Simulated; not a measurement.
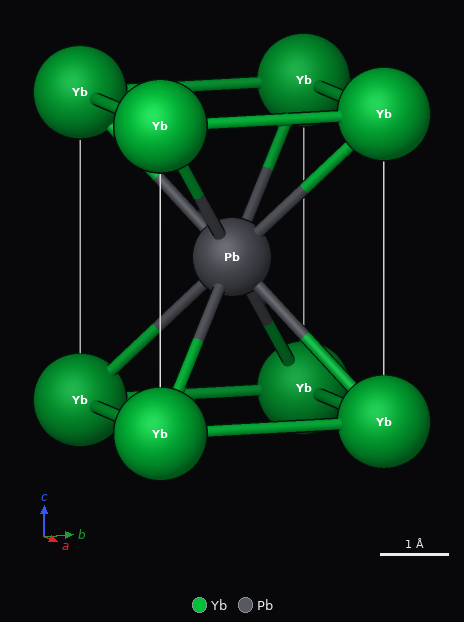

**Figure 1.** The input geometry (ball-and-stick view of the cell of the calculation, seen slightly off an axis). An atom can appear more than once, as a periodic image.

**Run report: YbPb, single-point calculation**

The run: single-point calculation of YbPb (P4/mmm, 2 atoms in the cell). Method and program: DFT, PBE, plane waves, PAW, no spin polarisation.

The structure was built on a prototype by a generator; it need not be a known phase.

**The input**
```yaml
crystal:
  lattice:
    - [3.5256565426, 0.0, 0.0]
    - [0.0, 3.5256565426, 0.0]
    - [0.0, 0.0, 4.6211283969]
  atoms:
    - { symbol: Yb, position: [0.0, 0.0, 0.0] }
    - { symbol: Pb, position: [0.5, 0.5, 0.5] }
basis:
  ecutwfc: 420
  ecutrho_ratio: 4
kpoints:
  mp_grid: { grid: [10, 10, 8] }
hamiltonian:
  xc: pbe
scf:
  occupations: { method: gaussian, width: 0.05 }
  mixing: { preconditioner: ldos }
output:
  forces: true
  stress: true
```

Launched with:
```bash
dft run input.yaml --threads 4 --pin off --max-ram 9216MiB --backend cpu --events-out ev --progress --plain --runs-dir out
```

**The program's output**
```
Engine: dft, aarch64-unknown-linux-gnu
Pseudopotentials: kind: paw
Pseudopotential: Yb, paw, valence charge 24, recommended cutoff 420 eV (normal), Yb.paw
Pseudopotential: Pb, paw, valence charge 14, recommended cutoff 420 eV (normal), Pb.paw
Functional definition: PBE
  parameter kappa = 0.804
  parameter beta = 0.06672455060314922
  exchange = pbe_x(kappa = kappa, mu = beta*pi^2/3)
  correlation = pbe_c(beta = beta)
Crystal: 2 atoms, lattice volume = 57.442 Å³
Basis set: ecut = 420 eV, 1155 PW (Γ), exchange–correlation on 48×48×64 points (8 copies of the dense FFT grid, shifted against one another)
Bands: 23, of which v1, the nominal top of the filled ones, is band 19 counted from 1 (18 counted from 0)
Symmetry: 16 space group operations
Space group: P4/mmm (ITA 123), of the structure as read, at distance tolerance 3.9e-5 Å
k-points: 105 of 800
Non-local potential: Yb, projectors of the file, l = 0: 3, l = 1: 2, l = 2: 2, l = 3: 3
Non-local potential: Pb, projectors of the file, l = 0: 2, l = 1: 2, l = 2: 2, l = 3: 2
PAW form: soft (Blöchl's): semilocal exchange-correlation on the pseudo side does not see the compensation charge
PAW one-centre angular grid: Yb, 590 points (default); XC on 64 Gauss nodes
PAW one-centre angular grid: Pb, 590 points (default); XC on 64 Gauss nodes
Initial density: superposition of atomic densities (neutral atoms: chi_scale 0, normalization atom), corrected by the library's trained network
Initial wavefunctions: pseudopotential atomic-orbital guess
Functional: x = pbe(κ = 0.804, μ = 0.2195149727645171), c = pbe(β = 0.06672455060314922)
SCF iter   1: F=—  HF=-25702.378165 eV  |F-HF|=—  |Δ(HF+E_count)|=         —  Δρ=8.69e-3  dr2=4.05e-2  ethr=1.77e-3  ⟨swp⟩=5.8  Hψ=10688  notcnv=0
SCF iter   2: F=—  HF=-25702.401382 eV  |F-HF|=—  |Δ(HF+E_count)|=   2.32e-2  Δρ=2.59e-2  dr2=3.25e-1  ethr=1.07e-4  ⟨swp⟩=3.0  Hψ=6089  notcnv=0  defer=13
SCF iter   3: F=—  HF=-25702.373162 eV  |F-HF|=—  |Δ(HF+E_count)|=   2.82e-2  Δρ=9.02e-3  dr2=4.18e-2  ethr=1.07e-4  ⟨swp⟩=2.9  Hψ=5121  notcnv=0  defer=13
SCF iter   4: F=—  HF=-25702.369657 eV  |F-HF|=—  |Δ(HF+E_count)|=   3.50e-3  Δρ=5.14e-3  dr2=1.42e-2  ethr=1.07e-4  ⟨swp⟩=1.2  Hψ=3273  notcnv=0  defer=2
SCF iter   5: F=—  HF=-25702.368025 eV  |F-HF|=—  |Δ(HF+E_count)|=   1.63e-3  Δρ=1.37e-3  dr2=1.12e-3  ethr=3.72e-5  ⟨swp⟩=1.1  Hψ=2417  notcnv=0  defer=2
SCF iter   6: F=—  HF=-25702.367856 eV  |F-HF|=—  |Δ(HF+E_count)|=   1.69e-4  Δρ=1.33e-4  dr2=5.72e-6  ethr=2.94e-6  ⟨swp⟩=1.8  Hψ=3217  notcnv=0  defer=2
SCF iter   7: F=—  HF=-25702.367842 eV  |F-HF|=—  |Δ(HF+E_count)|=   1.35e-5  Δρ=1.48e-4  dr2=1.46e-5  ethr=1.50e-8  ⟨swp⟩=2.1  Hψ=4380  notcnv=0  defer=2
SCF iter   8: F=—  HF=-25702.367844 eV  |F-HF|=—  |Δ(HF+E_count)|=   1.56e-6  Δρ=2.24e-4  dr2=2.87e-5  ethr=1.50e-8  ⟨swp⟩=2.0  Hψ=4315  notcnv=0  defer=2
SCF iter   9: F=—  HF=-25702.367841 eV  |F-HF|=—  |Δ(HF+E_count)|=   2.89e-6  Δρ=3.74e-5  dr2=9.02e-7  ethr=1.50e-8  ⟨swp⟩=2.0  Hψ=3185  notcnv=0  defer=2
SCF iter  10: F=-25702.367841 eV  HF=-25702.367841 eV  |F-HF|=5.10e-9  |Δ(HF+E_count)|=   8.53e-8  Δρ=3.07e-6  dr2=6.75e-9  ethr=2.63e-10  ⟨swp⟩=4.9  Hψ=12027  notcnv=0
SCF 1 converged in 10 iterations: F = -25702.367841 eV  dr2 = 6.75e-9
  greatest PAW one-centre occupation: 0.996 electrons in one spin orbital (limit 2), on the Yb atom at site 0 (counted from 0), in its partial waves of l = 0
```

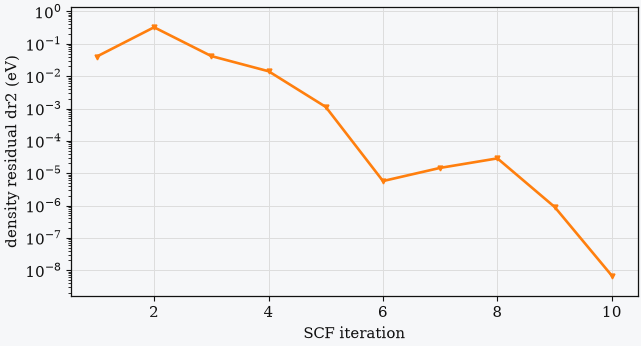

**Figure 2.** Convergence of the self-consistent field: density residual dr2 against the SCF iteration. The residual falls unevenly and jumps up by a factor of two or more 2 times on the way down.

```
SCF converged after 10 iterations
Free energy (F): -25702.367841 eV
Harris-Foulkes:  -25702.367841 eV  (|F-HF|=5.10e-9)
Internal energy: -25702.366271 eV  (E = F + TS)
E sigma→0 (E₀):  -25702.367056 eV
Entropy (-TS):   -0.001569 eV (-0.785 meV/atom)
Fermi energy:    12.668408 eV
--- Per-component energies (eV) ---
  E_band       = 38.682568
  E_kinetic    = 647.050452
  E_local      = -7098.567644  (includes V_loc(G=0)·N_el)
  E_nonlocal   = 899.674478
  E_hartree    = 3075.104581
  E_xc         = -384.493852
  E_vxc        = -336.709130  (∫ρ·V_xc dr)
  E_paw        = -17762.481871  (= ΣΔE_a)
  E_vpaw       = -222.975373  (= ΣTr[D̂ρ^β])
  E_aug_tail   = 0.000051  (compensation charges beyond the density's cutoff)
  E_ewald      = -5078.652467
  E_smearing   = -0.001569  (= −TS)
  E_closure    = -0.000000  (closes the sum)
  Σ components = -25702.367841   (vs F -25702.367841, Δ=0.00e0)
--- Forces (eV/Å), atoms counted from 1 ---
  atom   1  Yb    -0.00000000    -0.00000000     0.00000000
  atom   2  Pb     0.00000000    -0.00000000     0.00000000
  max |Σ_I F_I| component: 4.08e-29 eV/Å
--- Stress (GPa, compression-positive) ---
        1.492731       0.000000       0.000000
        0.000000       1.492731       0.000000
        0.000000       0.000000      -0.276570
  P = ⅓ Tr σ = 0.9030 GPa (9.030 kbar)
```

**Results in brief**

| quantity | value |
| --- | --- |
| outcome | converged |
| space group (tolerance 0.01 Å) | P4/mmm (123) |
| electrons treated | 38 |
| free energy | −25702.3678 eV |
| Fermi energy | 12.668 eV |
| pressure | 0.90 GPa |
| largest force (length of the vector) | under 0.001 eV/Å |
| hardware | 4 threads of Arm Neoverse V1, 24 GiB of memory available, shared host |
| wall time | 2.7 s (CPU time 9.2 s) |
| peak memory | 0.43 GiB |

**Notes**

Settings chosen away from the usual ones: scf.mixing.preconditioner = "ldos". Spin–orbit coupling is left out, which matters for Pb.
